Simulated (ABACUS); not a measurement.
**Single-point calculation, with input and output: Al**

The run: single-point calculation of Al (P4/mmm, 1 atom in the cell). Method and program: Kohn-Sham DFT of a periodic cell, PBE, PseudoDojo NC SR 0.4.1 PBE standard, no spin polarisation (ABACUS 3.10.1).

The structure was built on a prototype by a generator; it need not be a known phase. It belongs to a series of runs on one base structure; here: strain_along_c = 0.06.

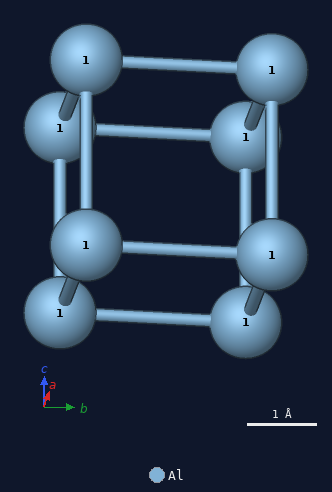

**Figure 1.** The input geometry (ball-and-stick view of the cell of the calculation, seen at an oblique angle; atoms are numbered from 1 in the order of the input). An atom can appear more than once, as a periodic image.

Results in brief:

```json
{"quantity": "outcome", "value": "converged"}
{"quantity": "space group (tolerance 0.01 Å)", "value": "P4/mmm (123)"}
{"quantity": "electrons treated", "value": "3"}
{"quantity": "free energy", "value": "−62.6750 eV"}
{"quantity": "Fermi energy", "value": "5.132 eV"}
{"quantity": "gap on the k-point mesh", "value": "none (metallic)"}
{"quantity": "pressure", "value": "−2.91 GPa"}
{"quantity": "largest force (length of the vector)", "value": "under 0.001 eV/Å"}
{"quantity": "hardware", "value": "4 threads of Intel Xeon (Granite Rapids), 144 GiB of memory available, shared host"}
{"quantity": "wall time", "value": "0.83 s (CPU time 2.9 s)"}
{"quantity": "peak memory", "value": "0.2 GiB"}
```

Input:
```
INPUT_PARAMETERS
suffix              Al
calculation         scf
basis_type          pw
pseudo_dir          ./
symmetry            1
dft_functional      pbe
ecutwfc             41
pseudo_rcut         7
nspin               1
nbands              6
ks_solver           dav
smearing_method     fd
smearing_sigma      0.00367493
scf_thr             1e-08
scf_nmax            100
mixing_type         broyden
mixing_beta         0.7
cal_force           1
cal_stress          1
out_chg             1
out_pot             2
out_elf             1
```

File STRU:
```
ATOMIC_SPECIES
Al 26.9815 Al.upf

LATTICE_CONSTANT
1.8897261246

LATTICE_VECTORS
2.7217600000 0.0000000000 0.0000000000
0.0000000000 2.7217600000 0.0000000000
0.0000000000 0.0000000000 2.8850656000

ATOMIC_POSITIONS
Cartesian

Al
0.0
1
0.0000000000 0.0000000000 0.0000000000 1 1 1
```

File KPT:
```
K_POINTS
0
Gamma
7 7 7 0 0 0
```

Run as:
```bash
OMP_NUM_THREADS=1 mpirun -np 4 abacus > log
```

The program's output:
```
ABACUS v3.10.1

               Atomic-orbital Based Ab-initio Computation at UStc

 ------------------------------------------------------------------------------------

 READING GENERAL INFORMATION
                           global_out_dir = OUT.Al/
                           global_in_card = INPUT
                               pseudo_dir = ./
                              orbital_dir =
                                    DSIZE = 4
                                    GSIZE = 1

 READING UNITCELL INFORMATION
                                    ntype = 1
                  lattice constant (Bohr) = 1.88973
              lattice constant (Angstrom) = 1

 READING ATOM TYPE 1
                               atom label = Al
                      L=0, number of zeta = 1
                      L=1, number of zeta = 1
                      L=2, number of zeta = 1
             number of atom for this type = 1

                        TOTAL ATOM NUMBER = 1
CARTESIAN COORDINATES ( UNIT =       1.889726124600 Bohr ).
    atom                   x                   y                   z     mag                  vx                  vy                  vz
tauc_Al1            0.0000000000        0.0000000000        0.0000000000  0.0000        0.0000000000        0.0000000000        0.0000000000

                          Volume (Bohr^3) = 144.229
                             Volume (A^3) = 21.3725

 Lattice vectors: (Cartesian coordinate: in unit of a_0)
             +2.72176                  +0                  +0
                   +0            +2.72176                  +0
                   +0                  +0            +2.88507
 Reciprocal vectors: (Cartesian coordinate: in unit of 2 pi/a_0)
            +0.367409                  -0                  +0
                   -0           +0.367409                  -0
                   +0                  -0           +0.346613
 The esolver type has been set to : ksdft_pw

                PAO radial cut off (Bohr) = 7

 Read in pseudopotential file is Al.upf
                     pseudopotential type = NC
          exchange-correlation functional = PBE
                 nonlocal core correction = 1
                        valence electrons = 3
                                     lmax = 2
                           number of zeta = 2
                     number of projectors = 6
                           L of projector = 0
                           L of projector = 0
                           L of projector = 1
                           L of projector = 1
                           L of projector = 2
                           L of projector = 2
     initial pseudo atomic orbital number = 4

 SETUP THE ELECTRONS NUMBER
            electron number of element Al = 3
      total electron number of element Al = 3
            AUTOSET number of electrons:  = 3
                           occupied bands = 2
                                   NBANDS = 6
                                   NLOCAL = 9

 SETUP THE PLANE WAVE BASIS
 energy cutoff for charge/potential (unit:Ry) = 164
            fft grid for charge/potential = [ 24, 24, 24 ]
                        fft grid division = [ 1, 1, 1 ]
        big fft grid for charge/potential = [ 24, 24, 24 ]
                                     nbxx = 3456
                                     nrxx = 3456

 SETUP PLANE WAVES FOR CHARGE/POTENTIAL
                    number of plane waves = 5163
                         number of sticks = 349

 PARALLEL PW FOR CHARGE/POTENTIAL
     PROC   COLUMNS(POT)             PW
        1             87           1291
        2             88           1292
        3             87           1289
        4             87           1291
 --------------- sum -------------------
        4            349           5163
                            number of |g| = 356
                                  max |g| = 14.834
                                  min |g| = 0.13499

----------- Double Check Mixing Parameters Begin ------------
mixing_type: broyden
mixing_beta: 0.7
mixing_gg0: 1
mixing_gg0_min: 0.1
mixing_ndim: 8
----------- Double Check Mixing Parameters End ------------

 LATTICE VECTORS: (CARTESIAN COORDINATE: IN UNIT OF A0)
             +2.72176                  +0                  +0
                   +0            +2.72176                  +0
                   +0                  +0            +2.88507
                       right hand lattice = 1
                                   NORM_A = 2.72176
                                   NORM_B = 2.72176
                                   NORM_C = 2.88507
                           ALPHA (DEGREE) = 90
                           BETA  (DEGREE) = 90
                           GAMMA (DEGREE) = 90

 The lattice vectors have been changed (STRU_SIMPLE.cif)

(for optimal symmetric configuration:)
                             BRAVAIS TYPE = 5
                     BRAVAIS LATTICE NAME = 05. Tetrogonal P (simple)
                                    ibrav = 5
                                    IBRAV = 5
                                  BRAVAIS = SIMPLE TETROGONAL CELL
                       LATTICE CONSTANT A = 2.72176
                                C/A RATIO = 1.06
Original cell was already a primitive cell.
                        ROTATION MATRICES = 16
              PURE POINT GROUP OPERATIONS = 16
                   SPACE GROUP OPERATIONS = 16
                              POINT GROUP = D_4h
               POINT GROUP IN SPACE GROUP = D_4h

 SETUP K-POINTS
                                    nspin = 1
                   Input type of k points = Monkhorst-Pack(Gamma)
                                   nkstot = 343
                       right hand lattice = 1
(for reciprocal lattice: )
                             BRAVAIS TYPE = 5
                     BRAVAIS LATTICE NAME = 05. Tetrogonal P (simple)
                                    ibrav = 5
                       right hand lattice = 1
(for k-lattice: )
                             BRAVAIS TYPE = 5
                     BRAVAIS LATTICE NAME = 05. Tetrogonal P (simple)
                                    ibrav = 5
                       right hand lattice = 1
                        ROTATION MATRICES = 16
                               nkstot_ibz = 40
K-POINTS REDUCTION ACCORDING TO SYMMETRY
     IBZ    DIRECT_X    DIRECT_Y    DIRECT_Z  WEIGHT  ibz2bz
       1  0.00000000  0.00000000  0.00000000  0.0029       0
       2  0.14285714  0.00000000  0.00000000  0.0117       1
       3  0.28571429  0.00000000  0.00000000  0.0117       2
       4  0.42857143  0.00000000  0.00000000  0.0117       3
       5  0.14285714  0.14285714  0.00000000  0.0117       8
       6  0.28571429  0.14285714  0.00000000  0.0233       9
       7  0.42857143  0.14285714  0.00000000  0.0233      10
       8  0.28571429  0.28571429  0.00000000  0.0117      16
       9  0.42857143  0.28571429  0.00000000  0.0233      17
      10  0.42857143  0.42857143  0.00000000  0.0117      24
      11  0.00000000  0.00000000  0.14285714  0.0058      49
      12  0.14285714  0.00000000  0.14285714  0.0233      50
      13  0.28571429  0.00000000  0.14285714  0.0233      51
      14  0.42857143  0.00000000  0.14285714  0.0233      52
      15  0.14285714  0.14285714  0.14285714  0.0233      57
      16  0.28571429  0.14285714  0.14285714  0.0466      58
      17  0.42857143  0.14285714  0.14285714  0.0466      59
      18  0.28571429  0.28571429  0.14285714  0.0233      65
      19  0.42857143  0.28571429  0.14285714  0.0466      66
      20  0.42857143  0.42857143  0.14285714  0.0233      73
      21  0.00000000  0.00000000  0.28571429  0.0058      98
      22  0.14285714  0.00000000  0.28571429  0.0233      99
      23  0.28571429  0.00000000  0.28571429  0.0233     100
      24  0.42857143  0.00000000  0.28571429  0.0233     101
      25  0.14285714  0.14285714  0.28571429  0.0233     106
      26  0.28571429  0.14285714  0.28571429  0.0466     107
      27  0.42857143  0.14285714  0.28571429  0.0466     108
      28  0.28571429  0.28571429  0.28571429  0.0233     114
      29  0.42857143  0.28571429  0.28571429  0.0466     115
      30  0.42857143  0.42857143  0.28571429  0.0233     122
[... 10 further k points ...]

                               nkstot now = 40
[... K-POINTS DIRECT COORDINATES: 40 rows ...]

           k-point number in this process = 40
       minimum distributed K point number = 40
[... stars of the k points ...]

[... K-POINTS CARTESIAN COORDINATES: 40 rows ...]

[... K-POINTS DIRECT COORDINATES: 40 rows ...]

 SETUP PLANE WAVES FOR WAVE FUNCTIONS
     energy cutoff for wavefunc (unit:Ry) = 41
              fft grid for wave functions = [ 24, 24, 24 ]
                    number of plane waves = 953
                         number of sticks = 109

 PARALLEL PW FOR WAVE FUNCTIONS
     PROC   COLUMNS(POT)             PW
        1             28            240
        2             27            237
        3             27            239
        4             27            237
 --------------- sum -------------------
        4            109            953

 SETUP NONLOCAL PSEUDOPOTENTIALS IN PLANE WAVE BASIS
 Al non-local projectors:
 projector 1 L=0
 projector 2 L=0
 projector 3 L=1
 projector 4 L=1
 projector 5 L=2
 projector 6 L=2
      TOTAL NUMBER OF NONLOCAL PROJECTORS = 18

 Init Non-Local PseudoPotential table :
 Init Non-Local-Pseudopotential done.

                                     npwx = 162

 Make real space PAO into reciprocal space.
       max mesh points in Pseudopotential = 701
     dq(describe PAO in reciprocal space) = 0.01
                                    max q = 773

 number of pseudo atomic orbitals for Al is 2
WARNING: norm of atomic wavefunction # 1 of atomic type Al is 0.999207, renormalized
WARNING: norm of atomic wavefunction # 2 of atomic type Al is 0.984433, renormalized

 -------------------------------------------
 SELF-CONSISTENT
 -------------------------------------------
                                 init_chg = atomic

 PW ALGORITHM --------------- ION=   1  ELEC=   1--------------------------------
 Notice: Threshold on eigenvalues was too large.
 hsover_error=0.03 > DRHO=0.00346445
 Origin diag ethr = 0.01
 New diag ethr = 0.000115482

 Density error is 0.00334777877968
                          Error Threshold = 0.000115481509801
----------------------------------------------------------
     Energy           Rydberg                 eV
----------------------------------------------------------
 E_KohnSham     -4.6064880821        -62.6744856856
 E_Harris       -4.5960908784        -62.5330244726
 E_Fermi        0.3814856309         5.1903782856
----------------------------------------------------------

 PW ALGORITHM --------------- ION=   1  ELEC=   2--------------------------------

 Density error is 0.000366169468157
                          Error Threshold = 0.000111592625989
----------------------------------------------------------
     Energy           Rydberg                 eV
----------------------------------------------------------
 E_KohnSham     -4.6065050773        -62.6747169168
 E_Harris       -4.6025282262        -62.6206090825
 E_Fermi        0.3784053029         5.1484682735
----------------------------------------------------------

 PW ALGORITHM --------------- ION=   1  ELEC=   3--------------------------------

 Density error is 2.1892622756e-06
                          Error Threshold = 1.22056489386e-05
----------------------------------------------------------
     Energy           Rydberg                 eV
----------------------------------------------------------
 E_KohnSham     -4.6065276202        -62.6750236285
 E_Harris       -4.6063389637        -62.6724568253
 E_Fermi        0.3771497734         5.1313859183
----------------------------------------------------------

 PW ALGORITHM --------------- ION=   1  ELEC=   4--------------------------------

 Density error is 3.60882578348e-08
                          Error Threshold = 7.29754091866e-08
----------------------------------------------------------
     Energy           Rydberg                 eV
----------------------------------------------------------
 E_KohnSham     -4.6065286765        -62.6750380009
 E_Harris       -4.6064972324        -62.6746101825
 E_Fermi        0.3772194578         5.1323340226
----------------------------------------------------------

 PW ALGORITHM --------------- ION=   1  ELEC=   5--------------------------------

 Density error is 4.03471149568e-09
                          Error Threshold = 1.20294192783e-09
----------------------------------------------------------
     Energy           Rydberg                 eV
----------------------------------------------------------
 E_KohnSham     -4.6065286827        -62.6750380848
 E_KS(sigma->0) -4.6063198543        -62.6721968289
 E_Harris       -4.6065282022        -62.6750315481
 E_band         0.3257423650         4.4319522435
 E_one_elec     2.2844234204         31.0811751621
 E_Hartree      0.0397709791         0.5411119308
 E_xc           -2.0666639294        -28.1184052915
 E_Ewald        -4.8636414960        -66.1732373744
 E_entropy(-TS) -0.0004176568        -0.0056825118
 E_descf        0.0000000000         0.0000000000
 E_exx          0.0000000000         0.0000000000
 E_Fermi        0.3772197316         5.1323377481
----------------------------------------------------------

 charge density convergence is achieved
 final etot is -62.675038085 eV
 EFERMI = 5.1323377481 eV
The vacuum level is 7.4317297696 eV

 STATE ENERGY(eV) AND OCCUPATIONS    NSPIN == 1
 1/40 kpoint (Cartesian) = 0.0000 0.0000 0.0000 (162 pws)
       1       -4.12903     0.00583090
       2        12.3982    4.52247e-66
       3        12.4476    1.68292e-66
       4        13.3440    2.75527e-74
       5        14.5264    1.47948e-84
       6        14.5264    1.47948e-84

 2/40 kpoint (Cartesian) = 0.052487 0.0000 0.0000 (158 pws)
       1       -3.72607      0.0233236
       2        9.62138    2.37931e-41
       3        12.7431    1.82514e-68
       4        12.9596    2.40550e-70
       5        14.8646    6.83263e-87
       6        16.8654        0.00000

 3/40 kpoint (Cartesian) = 0.10497 0.0000 0.0000 (156 pws)
       1       -2.52794      0.0233236
       2        5.67750    4.29116e-07
       3        13.7674    2.31364e-77
       4        13.9265    9.61079e-79
       5        15.8731        0.00000
       6        18.5352        0.00000

 4/40 kpoint (Cartesian) = 0.15746 0.0000 0.0000 (154 pws)
       1      -0.595967      0.0233236
       2        2.32021      0.0233236
       3        15.1178    4.31888e-89
       4        15.3595        0.00000
       5        17.4679        0.00000
       6        18.4097        0.00000

 5/40 kpoint (Cartesian) = 0.052487 0.052487 0.0000 (157 pws)
       1       -3.32398      0.0233236
       2        9.45279    6.93170e-40
       3        10.6446    3.08429e-50
       4        13.0867    1.89167e-71
       5        14.9085    2.84017e-87
       6        19.8209        0.00000

 6/40 kpoint (Cartesian) = 0.10497 0.052487 0.0000 (157 pws)
       1       -2.12840      0.0466472
       2        6.01965    9.15574e-10
       3        11.2273    5.35158e-55
       4        14.1069    5.20843e-80
       5        15.8437        0.00000
       6        19.9423        0.00000

[... levels at 34 further k points ...]

------------------------------------------------------------------------------------------
 TOTAL-FORCE (eV/Angstrom)
------------------------------------------------------------------------------------------
                       Al1         0.0000000000         0.0000000000         0.0000000000
------------------------------------------------------------------------------------------

----------------------------------------------------------------
 TOTAL-STRESS (KBAR)
----------------------------------------------------------------
       -10.7476346754         0.0000000000         0.0000000000
         0.0000000000       -10.7476346754        -0.0000000000
         0.0000000000        -0.0000000000       -65.8434138860
----------------------------------------------------------------
 TOTAL-PRESSURE: -29.112894 KBAR

 --------------------------------------------
 !FINAL_ETOT_IS -62.6750380848420647 eV
 --------------------------------------------
```

Standard output:
```
ABACUS v3.10.1

               Atomic-orbital Based Ab-initio Computation at UStc

 UNIFORM GRID DIM        : 24 * 24 * 24
 UNIFORM GRID DIM(BIG)   : 24 * 24 * 24
 ---------------------------------------------------------
 Self-consistent calculations for electrons
 ---------------------------------------------------------
 SPIN    KPOINTS         PROCESSORS  THREADS
 1       40              4           4
 ---------------------------------------------------------
 Use plane wave basis
 ---------------------------------------------------------
 ELEMENT NATOM       XC
 Al      1
 ---------------------------------------------------------
 Initial plane wave basis and FFT box
 ---------------------------------------------------------
 -------------------------------------------
 SELF-CONSISTENT :
 -------------------------------------------
 START CHARGE      : atomic
 ITER       ETOT/eV          EDIFF/eV         DRHO     TIME/s
 DA1     -6.26744857e+01   0.00000000e+00   3.3478e-03   0.18
 DA2     -6.26747169e+01  -2.31231268e-04   3.6617e-04   0.04
 DA3     -6.26750236e+01  -3.06711702e-04   2.1893e-06   0.05
 DA4     -6.26750380e+01  -1.43723281e-05   3.6088e-08   0.09
 DA5     -6.26750381e+01  -8.39698579e-08   4.0347e-09   0.06
----------------------------------------------------------------
 TOTAL-STRESS (KBAR)
----------------------------------------------------------------
       -10.7476346754         0.0000000000         0.0000000000
         0.0000000000       -10.7476346754        -0.0000000000
         0.0000000000        -0.0000000000       -65.8434138860
----------------------------------------------------------------
 TOTAL-PRESSURE: -29.112894 KBAR
```
